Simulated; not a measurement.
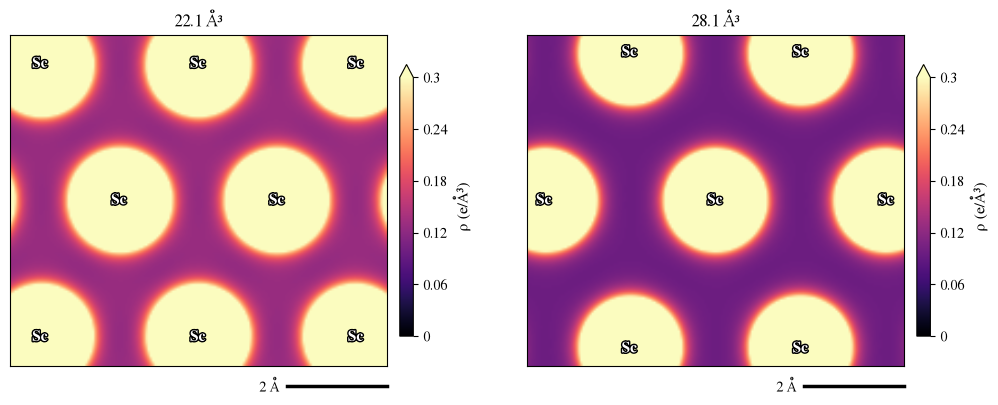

Sc. The valence electron density of cells scaled evenly to different volumes (given per atom above each panel), on the (100) plane of each (indices in the axes of the cell below), at one length scale and on one colour scale.

A generated structure, not necessarily the stable one; computed without spin polarisation.

Method: DFT, BLYP, plane waves (420 eV) with PAW, scalar-relativistic.

The density is the valence pseudo-density of a PAW calculation; it isn't the true density close to the nuclei.

The largest cell:

```
Sc
1.0
     0.00000    2.41245    2.41245
     2.41245    0.00000    2.41245
     2.41245    2.41245    0.00000
Sc
1
Direct
  0.00000 0.00000 0.00000
```

| volume (Å³/atom) | Sc–Sc contact in the plane (Å) | ρ at its midpoint (e/Å³) | 
| --- | --- | --- |
| 22.06 | 3.148 | 0.125 | 
| 25.07 | 3.285 | ? | 
| 28.08 | 3.412 | 0.096 | 

Estimate the missing row, and compare with the calculation.

Answer. Over the known rows ln ρ falls by 1.00 per Å of Sc–Sc distance (the line through the two), which gives 0.109 e/Å³ at 3.285 Å; the calculation gives 0.109 e/Å³.

Time and hardware: 3 timed runs behind this needed 1.3 to 2.5 s of wall time each, on 2 threads of Intel Xeon Platinum 8488C (Sapphire Rapids). Launch command: `dft run input.yaml --threads 2 --pin off --max-ram 5120MiB --backend cpu --events-out ev --progress --plain --runs-dir out`. The hosts were shared with other jobs. The program was a development build.
